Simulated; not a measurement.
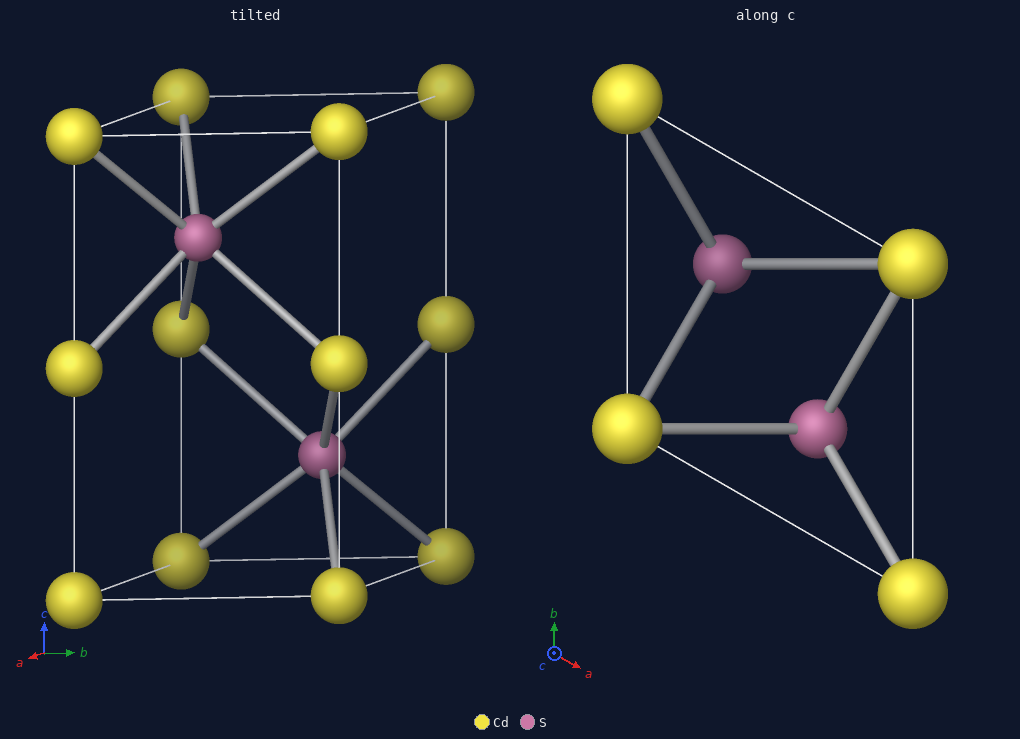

The crystal in a ball-and-stick representation, seen slightly off an axis and along the c axis. The frame is the conventional unit cell; atoms at its boundary are shown with their periodic copies.

CdS, nickel arsenide (NiAs) type, space group P6_3/mmc (No. 194), a = 3.654 Å, b = 3.654 Å, c = 6.445 Å, α = 90.00°, β = 90.00°, γ = 120.00°. The cell started as a structure type filled with these elements by a generator (whether the compound takes this form wasn't checked). The cell was then strained or its atoms displaced on purpose. It was the input of a calculation with the program.

This one geometry was computed with an electronic-structure code (DFT, plane waves, PAW) at three levels of theory: HSE06, PBE and r2SCAN. It was relaxed with r2SCAN and then strained.

Which level gives the highest pressure at this volume, and what does that say about its equilibrium volume?

Highest: PBE (11.3 GPa), which points to the largest equilibrium volume. Lowest, with the smallest volume: HSE06 (9.6 GPa) and r2SCAN (9.8 GPa). Levels within 0.5 GPa of each other can't be told apart.

How does the band gap change with the level of theory?

PBE: a gap of 0.69 eV, indirect; r2SCAN: a gap of 1.16 eV, indirect; HSE06: a gap of 1.74 eV, indirect.

Collect the results in a table.

| level | cutoff (eV) | k-mesh of the run's cell | gap (eV) | pressure (GPa) |
| --- | --- | --- | --- | --- |
| HSE06 | 420 | 6×6×4 | 1.74 | 9.6 |
| PBE | 420 | 12×12×4 | 0.69 | 11.3 |
| r2SCAN | 500 | 12×12×4 | 1.16 | 9.8 |

Gaps are taken on the k-mesh, the band path or extra points of each run.

Wall-clock times with 4 atoms in the input: PBE single point, 1.2 s; r2SCAN single point, 2.5 s; HSE06 single point, 40 s. They ran on 4 threads (processor not recorded). Launch command: `dft run input.yaml --threads 4 --pin off --max-ram 3686MiB --backend cpu --events-out ev --progress --plain --runs-dir out`. This isn't a like-for-like benchmark. The program was a development build.
